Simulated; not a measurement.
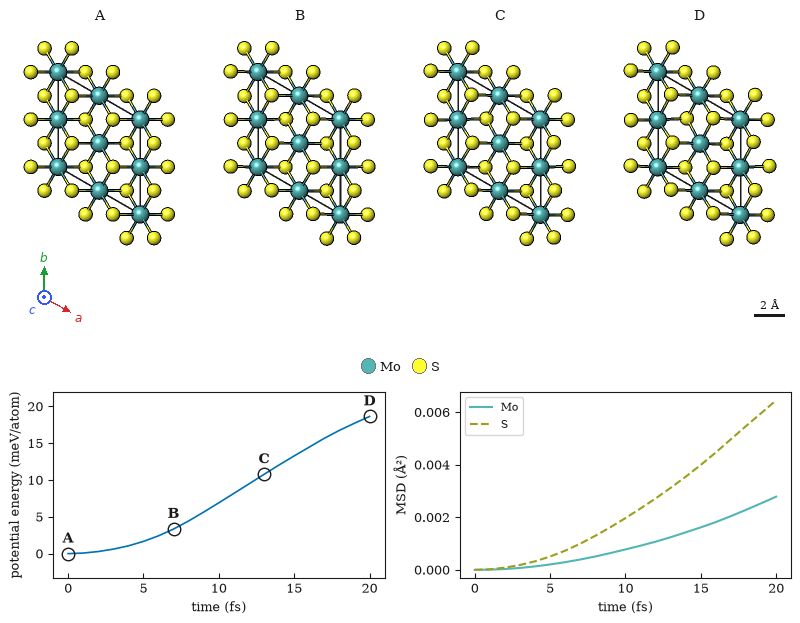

First-principles dynamics of a 12-atom cell of MoS2 (built on the 1T (CdI2) bulk type), 20 fs long. Frames (A at 0 fs, B at 7 fs, C at 13 fs, D at 20 fs) and the history of the run. A ball-and-stick model of the simulation cell, seen along the c axis. Bonds to atoms that aren't drawn are left out.

Level of theory: DFT, r2SCAN, plane waves, PAW. Set-up: plane-wave cutoff 500 eV; k-point mesh 3 × 3 × 2; Fermi-Dirac smearing 0.026 eV; Langevin thermostat and barostat (NPT); set temperature 300 K; time step 1 fs.

**What happens in this trajectory?**

In the second half of the run the atoms are, in the root-mean-square, this far from where they began (common drift taken out): S 0.06 Å, Mo 0.04 Å. The run lasts only 20 fs, too short to tell vibration from diffusion. Over the second half the temperature averages 230 K (spread ±10 K). The potential energy still changes at the end, so equilibrium isn't shown. The potential energy in the second half lies on average 13.1 meV per atom above the first frame. The mean pressure there is 0.5 GPa. The volume ends +1.1 % from the start.

Limits of the set-up: the k-point mesh may be coarse for a cell with partly filled bands; without a dispersion correction the spacing of layers or molecules that only dispersion holds together is unreliable.

The r2SCAN dynamics run behind this (12 atoms in its input) took 5.1 min of wall time on 4 threads of Intel Xeon at 2.5 GHz (Skylake/Cascade Lake), with a peak memory of 1.1 GiB. Launch command: `dft run input.yaml --threads 4 --pin off --max-ram 3686MiB --backend cpu --events-out ev --progress --plain --runs-dir out`. The host was shared, and the program was a development build.
